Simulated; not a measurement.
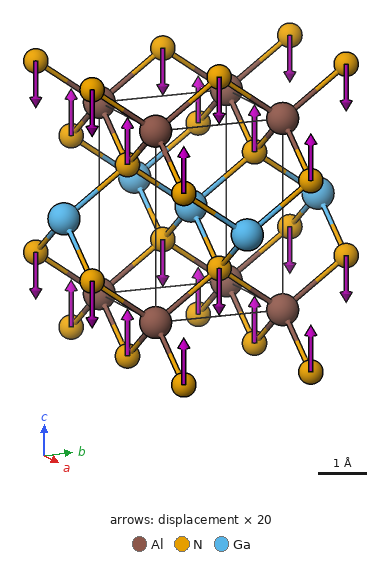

This is a relaxation of a crystal of AlGaN2 (a generated structure, set up in P-4m2). The starting structure is drawn; purple arrows show the displacements (the part carried along by the change of the cell is left out), magnified 20 times.

A ball-and-stick model of the cell of the calculation, seen slightly off an axis.

These are results of an electronic-structure code, DFT, PBE, plane waves, PAW, not measurements.

The input:
```yaml
crystal:
  lattice:
    - [2.9480425551, 0.0, 0.0]
    - [0.0, 2.9480425551, 0.0]
    - [0.0, 0.0, 4.1691617639]
  atoms:
    - { symbol: Al, position: [0.0, 0.0, 0.0] }
    - { symbol: "N", position: [0.0, 0.5, 0.25] }
    - { symbol: Ga, position: [0.5, 0.5, 0.5] }
    - { symbol: "N", position: [0.5, 0.0, 0.75] }
kpoints:
  mp_grid: { grid: [8, 8, 6] }
hamiltonian:
  xc: pbe
scf:
  occupations: { method: fermi_dirac, width: 0.02 }
relax:
  f_tol: 0.005
  cell: {}
```

Launched with:
```bash
dft run input.yaml --threads 2 --pin off --max-ram 2211MiB --backend cpu --events-out ev --progress --plain --runs-dir out
```

### What did the optimiser do to the structure, and how much energy did it gain?

The largest moves relative to the cell, 0.052 Å, are those of N2 and N4. N4 goes along +c. Al and Ga stay in place. The volume changes by +23.6 %, with a = b 2.948 → 3.168 Å (+7.5 %), c 4.169 → 4.463 Å (+7.1 %). Among the contacts that change: Ga3–N4 1.805 → 1.968 Å, Al1–N2 1.805 → 1.908 Å. Among the angles between lasting bonds that change: Al1–N4–Al1 109.5° → 112.3°, N2–Al1–N2 109.5° → 112.3°, Ga3–N4–Ga3 109.5° → 107.2°. The space group stays P-4m2 (No. 115). The energy falls by 360 meV per atom in 7 accepted moves (9 points after the start). Largest force component: 2 eV/Å at the start, 0.0004 eV/Å at the end. The pressure goes from 61.02 to 0.01 GPa. At 2 points the geometry stayed and the basis and grid were re-selected for the new cell (energy shift of 17.5 meV per atom at most each time).

Time and hardware: the PBE relaxation behind this (4 atoms in its input) took 16 s of wall time on 2 threads of Arm Neoverse V2. The host was shared, and the program was a development build.
